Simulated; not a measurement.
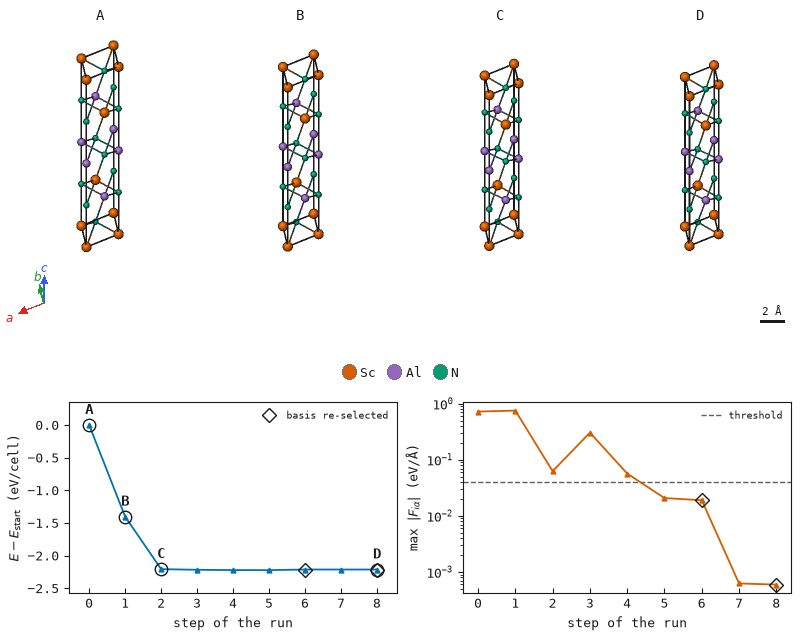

Frames of a relaxation of a crystal of ScAlN$_{2}$ (a generated structure, set up in R-3m) (coarse preliminary run), marked on the history of the run. The picture is a ball-and-stick view of the conventional cell (3 times the calculation's cell), seen from a free direction. Lengths and directions refer to the drawn axes.

Theory: DFT PBE, scalar-relativistic, plane waves, PAW. Settings: plane-wave cutoff 420 eV; k-point mesh 6 × 6 × 6; occupations gaussian; smearing width 0.1 eV; no spin polarisation; cell and atoms relaxed; force threshold 0.04 eV/Å; at most 70 steps.

What happens along the run?

The largest moves relative to the cell, 0.096 Å, are those of N atoms. Al and Sc stay in place. The volume changes by −27.0 %, with a = b 3.381 → 3.056 Å (−9.6 %), c 16.562 → 14.805 Å (−10.6 %). Among the contacts that change: Sc–Sc 3.381 → 3.056 Å, Al–N 2.391 → 2.100 Å, N–Sc 2.391 → 2.209 Å. Bond angles that change, for instance: Sc–N–Al 180.0° → 175.8°, Al–N–Al 90.0° → 93.4°, N–Al–N 90.0° → 86.6°. The space group stays R-3m (No. 166). After 6 accepted moves (8 points after the start) the energy has fallen by 2.212 eV per cell of the calculation. Largest force component: 0.73 eV/Å at the start, 0.0006 eV/Å at the end. The pressure goes from −34.61 to 0.00 GPa. The SCF was repeated twice at an unchanged geometry on a basis and grid sized afresh for the cell, which shifted the energy by 9.3 meV per cell of the calculation at most. Cost: 8.9 s on 1 thread of Intel(R) Xeon(R) 6975P-C (Granite Rapids) (shared host), peak memory 0.39 GiB. Energy changes below include the shifts from bases selected anew. From step 0 to 1: N atoms move most (0.03 Å), volume −12.6 %, energy −1.403 eV per cell of the calculation. From step 1 to 2: N atoms move most (0.07 Å), volume −14.5 %, energy −0.803 eV per cell of the calculation. From step 2 to 8: volume −2.3 %, energy −5.9 meV per cell of the calculation.

```csv
step,"E − E(0), meV/atom","largest force component, eV/Å","pressure, GPa","volume, Å³/atom",note
0,0.00,0.7253,-34.61,13.661,
1,-350.66,0.7543,-26.03,11.942,
2,-551.44,0.0627,-4.54,10.215,
3,-553.94,0.3050,1.30,9.948,
4,-555.09,0.0569,0.42,9.976,
5,-555.21,0.0208,0.03,9.995,
6,-552.87,0.0190,-0.40,9.995,"same geometry, new basis"
7,-552.96,0.0006,0.00,9.977,
8,-552.91,0.0006,0.00,9.977,"same geometry, new basis"
```
